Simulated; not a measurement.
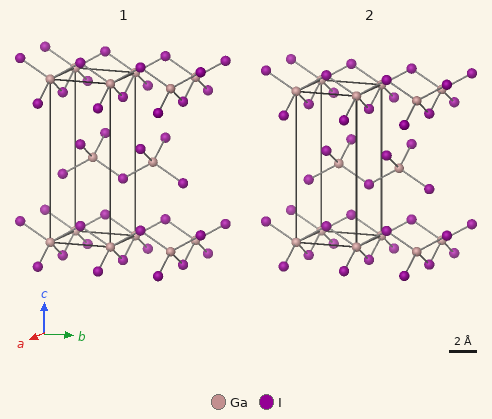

Two geometries of a crystal of GaI2 (built on the tetragonal zirconia_137 type), drawn at one scale. One is the start of a relaxation, the other its converged end. A ball-and-stick model of the cell of the calculation, repeated 1 × 2 × 1 with one cell outlined, seen slightly off an axis.

The calculation used DFT PBE, scalar-relativistic, plane waves, PAW. (plane-wave cutoff 420 eV; k-point mesh 8 × 8 × 4; occupations gaussian; smearing width 0.1 eV; no spin polarisation; cell and atoms relaxed; force threshold 0.01 eV/Å; at most 80 steps)

Which one is relaxed?

Structure 1 is the relaxed one. Case: tetragonal zirconia type (P4_2/nmc, No. 137). After 6 accepted moves (7 points after the start) the energy has fallen by 12.9 meV per cell of the calculation. The largest force component goes from 0.01 to 0.001 eV/Å. The pressure goes from 0.22 to 0.00 GPa. The SCF was repeated once at an unchanged geometry on a basis and grid sized afresh for the cell, which shifted the energy by 2.1 meV per cell of the calculation at most. The largest moves relative to the cell, 0.091 Å, are those of I atoms. Ga stays in place. The volume changes by +7.6 %, with a = b 4.848 → 4.838 Å (−0.2 %), c 11.419 → 12.341 Å (+8.1 %). Among the contacts that change: Ga–I 2.798 → 2.805 Å. The space group stays P4_2/nmc (No. 137). Cost: 9.6 min on 1 thread of Intel(R) Xeon(R) Platinum 8259CL CPU @ 2.50GHz (Skylake/Cascade Lake) (shared host), peak memory 0.88 GiB.

Limits of the set-up: without a dispersion correction the spacing of layers or molecules that only dispersion holds together is unreliable.
